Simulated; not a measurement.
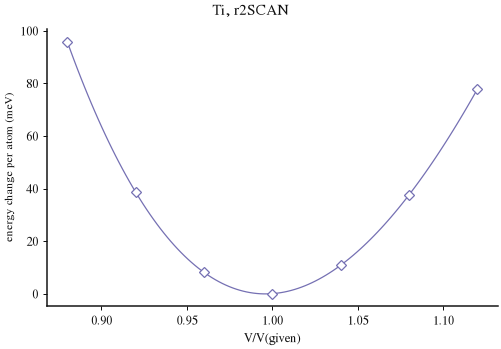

The figure shows the energy change per atom against V/V(given) for Ti, space group Im-3m (No. 229).

Cell as given: a = 2.820 Å, b = 2.820 Å, c = 2.820 Å, α = 109.47°, β = 109.47°, γ = 109.47°; 1 atom.

How it was computed, with an electronic-structure code: plane-wave DFT, scalar-relativistic PAW made under PBE with cores redone for the functional, no dispersion; the given relaxed cell is scaled uniformly, energy at zero smearing counts from the unscaled cell, pressure at the given Fermi-Dirac smearing is positive in compression. Level: r2SCAN, no spin polarisation.

- wave cutoff: 500 eV
- smearing width: 0.1 eV
- k mesh: 15×15×15

V(given) is 17.26 Å³/atom.

> What equilibrium volume and bulk modulus follow from the curve?

A third-order Birch–Murnaghan fit gives V0 = 17.19 Å³/atom, B0 = 111 GPa and B′ = 3.2.

Time and hardware: 7 timed runs behind this (r2SCAN equation of state) needed 4.4 to 6 s of wall time each (median 5.3 s), on one thread of Intel Xeon Platinum 8259CL (Skylake/Cascade Lake). The hosts were shared, and the program was a development build.
